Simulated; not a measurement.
Given this structure, coordinates from a relaxation with DFT PBE, scalar-relativistic, plane waves, PAW; the starting structure was generated, so it need not be a known form of this composition, written in its standard cell:

```cif
data_structure
_symmetry_space_group_name_H-M 'Fd-3m:1'
_symmetry_Int_Tables_number 227
_cell_length_a 8.8281
_cell_length_b 8.8281
_cell_length_c 8.8281
_cell_angle_alpha 90.000
_cell_angle_beta 90.000
_cell_angle_gamma 90.000
_cell_volume 688.01
loop_
_atom_site_label
_atom_site_type_symbol
_atom_site_symmetry_multiplicity
_atom_site_Wyckoff_symbol
_atom_site_fract_x
_atom_site_fract_y
_atom_site_fract_z
_atom_site_occupancy
Ta1 Ta 8 b 0.50000 0.00000 0.00000 1
O1 O 16 d 0.12500 0.12500 0.62500 1
```

What does the kinematic electron diffraction pattern along [111] look like at 80 kV (B = 0.8 Å²)?

Answer. The spots form a hexagonal net with both shortest vectors at d = 3.12 Å, 60.0° apart. They are -2 2 0 and -2 0 2. The pattern has symmetry 6mm. The lattice centring (F) removes all reflections that break h + k = 2n, h + l = 2n.

Strongest reflections with d > 0.96 Å, one of each family (|F|² from tabulated Gaussian fits of the electron scattering factors, times a small damping for the curvature of the Ewald sphere):

```tsv
hkl	d (Å)	I (strongest = 100)
2 0 -2	3.121	100
4 0 -4	1.561	59
4 -2 -2	1.802	39
6 -2 -4	1.180	15
6 0 -6	1.040	10
```

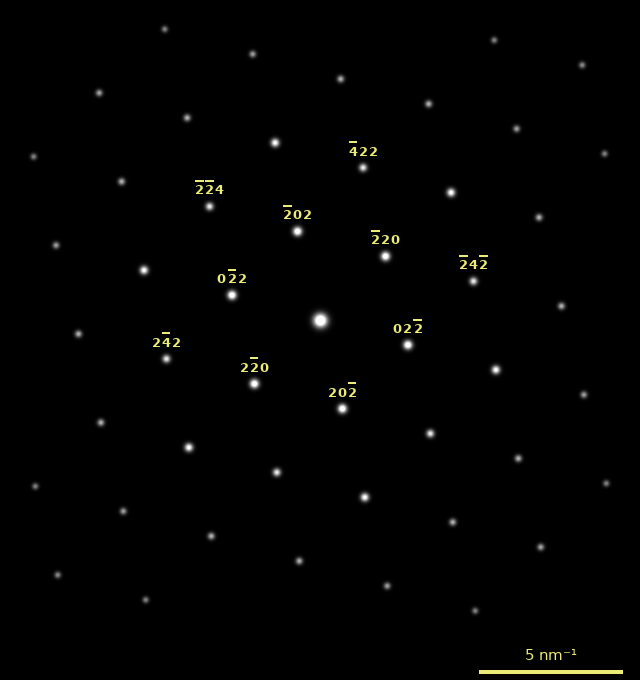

Calculated pattern, seen from the source side with [111] pointing towards the source.

Run time: the PBE cell relaxation behind this (6 atoms in its input) took 28 s on one thread of Arm Neoverse V1, with a peak memory of 0.47 GiB. The command was `dft run input.yaml --threads 1 --pin off --max-ram 2560MiB --backend cpu --events-out ev --progress --plain --runs-dir out`. The host was shared, so the time is rough. The program was a development build.
